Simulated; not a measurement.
System: LaAs, space group F-43m (No. 216) (cell built by us, not taken from a database).

The given structure:
```
CELL_PARAMETERS angstrom
0.00000 3.40305 3.40305
3.40305 0.00000 3.40305
3.40305 3.40305 0.00000
ATOMIC_POSITIONS crystal
La 0.00000 0.00000 0.00000
As 0.25000 0.25000 0.25000
```

Method: periodic Kohn-Sham DFT of a crystal at fixed atoms, scaled to the stated factor times the given cell; pressure positive in compression. Level: PBE.

```tsv
setting	value
method	frozen-core PAW
relativity	scalar
k mesh	10×10×10
occupations	Fermi–Dirac
smearing width	0.03 eV
wave cutoff	420 eV
PAW set	soft_2
```

V(given) is 39.41 Å³/atom.

Predict the pressure against V/V(given). The V/V(given) takes the values 0.950, 0.975, 1.000, 1.025, 1.050.

The pressure falls from 2.413 GPa at V/V(given) 0.950 to −1.817 GPa at 1.050, and changes sign near 1.001. The volume at zero pressure from a fit of the pressures is 39.5 Å³/atom. The bulk modulus from that fit is 41.9 GPa.

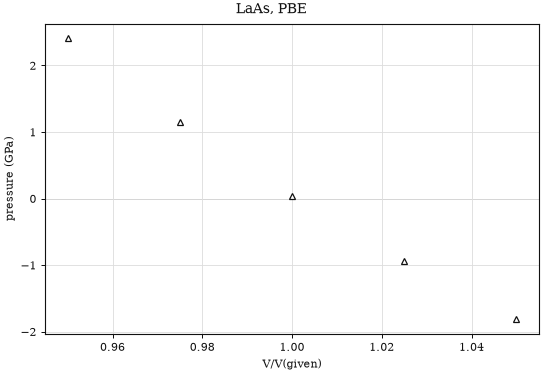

Limits of the calculation: no spin-orbit coupling on heavy atoms.

Timing: 5 timed runs behind this (inputs of 2 atoms) needed 8.5 to 28 s of wall time each (median 9.2 s), on one thread of Arm Neoverse V2. Launch command: `dft run input.yaml --threads 1 --pin off --max-ram 2048MiB --backend cpu --events-out ev --progress --plain --runs-dir out`. The hosts were shared, so the times are rough. The program was a development build.
